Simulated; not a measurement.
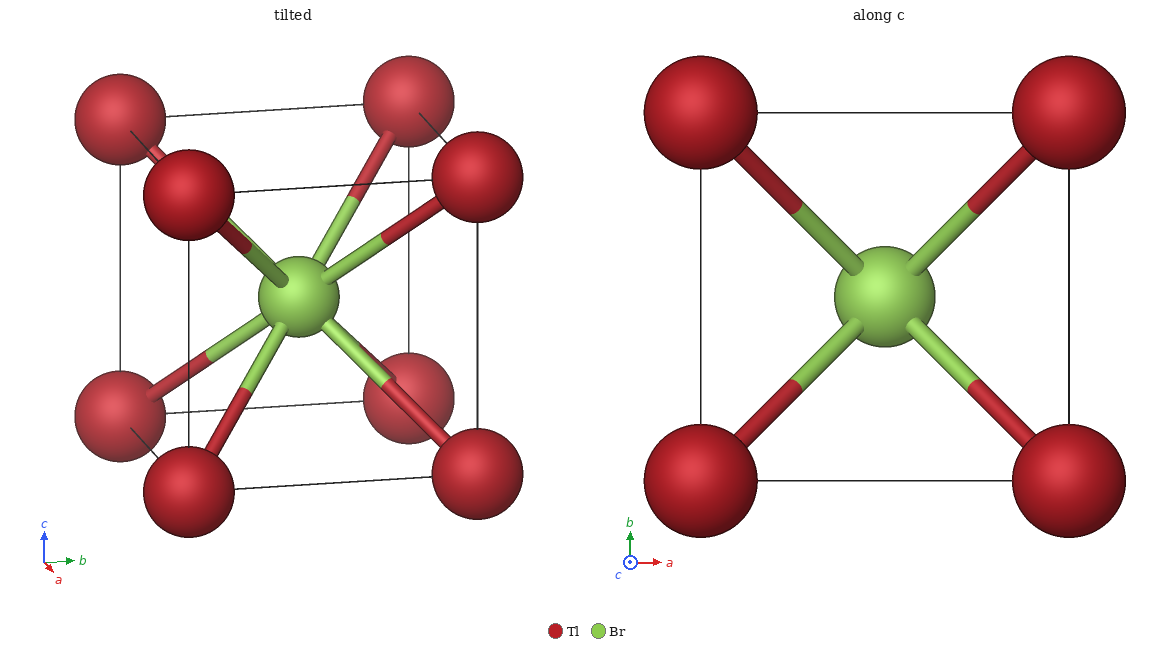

The crystal in a ball-and-stick representation, seen slightly off an axis and along the c axis. One conventional unit cell is framed, with atoms on its boundary repeated.

TlBr, space group P4/mmm (No. 123), a = 3.852 Å, b = 3.852 Å, c = 3.995 Å, α = 90.00°, β = 90.00°, γ = 90.00°. Starting structure: a structure type filled with these elements by a generator (whether the compound takes this form wasn't checked). The cell was then strained or its atoms displaced on purpose. It was the input of a calculation with the program.

This one geometry was computed with an electronic-structure code (DFT, plane waves, PAW) at three levels of theory: PBE, r2SCAN and HSE06. It was relaxed with r2SCAN and then strained.

Question: How does the band gap change with the level of theory?

Answer: PBE: a gap of 1.53 eV, indirect; r2SCAN: a gap of 1.97 eV, indirect; HSE06: a gap of 2.17 eV, indirect.

Question: Collect the results in a table.

Answer:
| level | cutoff (eV) | k-mesh of the run's cell | gap (eV) | pressure (GPa) |
| --- | --- | --- | --- | --- |
| PBE | 420 | 6×6×6 | 1.53 | 3.1 |
| r2SCAN | 500 | 6×6×6 | 1.97 | 2.2 |
| HSE06 | 420 | 4×4×4 | 2.17 | 2.8 |

Gaps are taken on the k-mesh, the band path or extra points of each run.

Wall time of the runs with 2 atoms in the input: PBE single point, 6.4 s; r2SCAN single point, 13 s; HSE06 single point, 2.1 min. They ran on 4 threads (processor not recorded). Launch command: `dft run input.yaml --threads 4 --pin off --max-ram 3686MiB --backend cpu --events-out ev --progress --plain --runs-dir out`. This isn't a like-for-like benchmark. The program was a development build.
